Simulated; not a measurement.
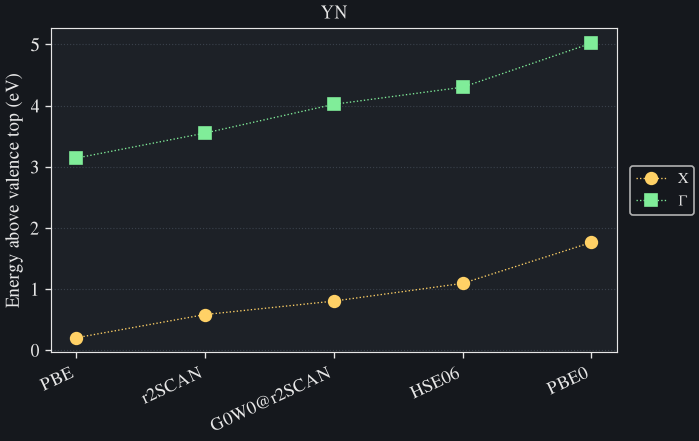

Lowest conduction level at each named k point, counted from the valence-band top at Γ, by several methods on one cell of rocksalt YN, space group Fm-3m, 2 atoms in the primitive cell, relaxed with r2SCAN; cubic a = 4.896 Å. All runs are without spin-orbit coupling and carry no moments.

```csv
method,program,X (eV),Γ (eV)
PBE,unnamed code,0.20,3.14
r2SCAN,unnamed code,0.58,3.55
G0W0@r2SCAN,unnamed code,0.80,4.02
HSE06,unnamed code,1.09,4.30
PBE0,unnamed code,1.76,5.02
```

Estimate the G0W0@PBE0 values. It was run as: PBE0, built-in PAW set, 6×6×6 k mesh, 420 eV cutoff, fixed occupations, G0W0 with empty bands 160, screening cutoff 180 eV and frequency treatment contour deformation.

It starts from PBE0, whose row gives 1.76 eV at X. G0W0@PBE0 gives 1.34 eV at X and 4.67 eV at Γ, which is −0.42 eV from PBE0 at X.

Does G0W0@PBE0 shift these levels rigidly from PBE0?

The shifts are −0.42 eV at X and −0.35 eV at Γ: a spread of 0.07 eV on a mean of −0.38 eV, so one shift describes them only roughly.

How do the methods rank at X?

From low to high: PBE 0.20, r2SCAN 0.58, G0W0@r2SCAN 0.80, HSE06 1.09, G0W0@PBE0 1.34, PBE0 1.76 eV.

Settings. PBE: built-in PAW set, 10×10×10 k mesh, 420 eV cutoff, Fermi-Dirac smearing of 0.02 eV. r2SCAN: built-in PAW set, 10×10×10 k mesh, 500 eV cutoff, fixed occupations. G0W0@r2SCAN: r2SCAN, built-in PAW set, 6×6×6 k mesh, 500 eV cutoff, fixed occupations, G0W0 with empty bands 160, screening cutoff 180 eV and frequency treatment contour deformation. HSE06: built-in PAW set, 6×6×6 k mesh, 420 eV cutoff, fixed occupations. PBE0: built-in PAW set, 6×6×6 k mesh, 420 eV cutoff, fixed occupations.

These are six of the 10 methods that were run on this cell. r2SCAN, G0W0@r2SCAN, HSE06, G0W0@PBE0 and PBE0: the PAW data sets were made with another functional. LDA, GGA and most meta-GGA functionals understate gaps. G0W0@r2SCAN and G0W0@PBE0: the k mesh is thin for GW. HSE06 and PBE0: the k mesh is thin for exact exchange. G0W0@r2SCAN: the GW screening of so narrow a gap isn't settled on this k mesh. The GW values are at finite bands, cutoffs and mesh, short of the basis limit.

Run times: 6 timed runs behind this (inputs of 2 atoms) took 1.3 to 83 s of wall time each (median 30 s), on 2 threads of AMD EPYC 7R13 (Zen 3) or Arm Neoverse V2 (where recorded), plus one NVIDIA H100 GPU for 2 of the runs. For example: PBE single point, 1.3 s on 2 threads; r2SCAN single point, 2.8 s on 2 threads; PBE0 single point, 21 s on 2 threads; HSE06 single point, 43 s on 2 threads. Each time covers all that its run computed. Some hosts were shared, so the times are rough. The program was a development build.
